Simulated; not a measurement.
# PbO₂: what the fields show

```
CELL_PARAMETERS angstrom
4.18343 0.00000 0.00000
0.00000 4.18343 0.00000
0.00000 0.00000 10.73790
ATOMIC_POSITIONS crystal
Pb 0.00000 0.50000 0.25000
Pb 0.50000 0.00000 0.75000
Pb 0.00000 0.00000 0.00000
Pb 0.50000 0.50000 0.50000
O 0.00000 0.50000 0.04870
O 0.50000 0.00000 0.54870
O 0.00000 0.00000 0.79870
O 0.50000 0.50000 0.29870
O 0.00000 0.00000 0.20130
O 0.50000 0.50000 0.70130
O 0.00000 0.50000 0.45130
O 0.50000 0.00000 0.95130
```

Space group I4₁/amd; started from the anatase prototype, which need not be the ambient phase.

All numbers below come from DFT, LDA, plane waves, PAW.

The density is the valence pseudo-density of a PAW calculation; it isn't the true density close to the nuclei.

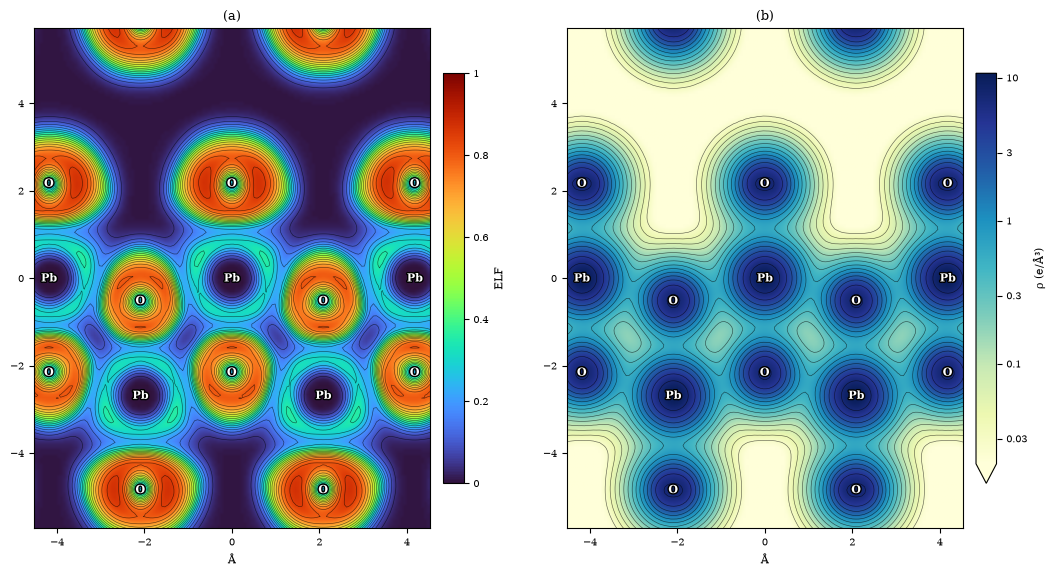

Figure 1. (a) ELF; (b) valence electron density on the (100) plane of the conventional cell.

> What do the fields say about this system?

The section cuts through Pb and O sites. Pb–O (2.16 Å): ρ at the midpoint is about 0.65 e/Å³; the ELF peaks at about 0.80 in the valence shell of O, 0.6 Å from its nucleus, and drops to about 0.25 between the two atoms. Between the atoms the lowest density in this plane is 0.01 e/Å³. The ELF also peaks beside O, away from the bonds: lone-pair regions.

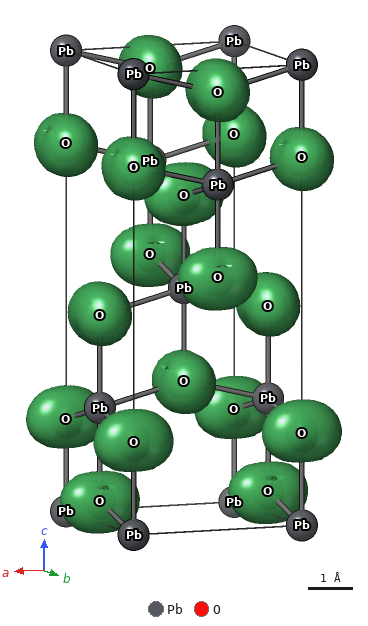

Figure 2. Isosurface of the ELF at 0.75 (green), seen at an oblique angle. Core shells and regions of very low density are left out. Sticks mark near contacts.

> Identify the bonds, lone pairs and shells in this picture.

At this value the surface marks out eight regions wrapped around O (the valence shell of each), counted in one cell of 12 atoms. Regions shared between cells count once.

Run time: the LDA relaxation behind this (6 atoms in its input) took 31 s (wall time) on 2 threads of AMD EPYC 7R13 (Zen 3), with a peak memory of 0.61 GiB. Command: `dft run input.yaml --threads 2 --pin off --max-ram 29491MiB --backend cpu --events-out ev --progress --plain --runs-dir out`. The host was shared, so the time is rough. The program was a development build.
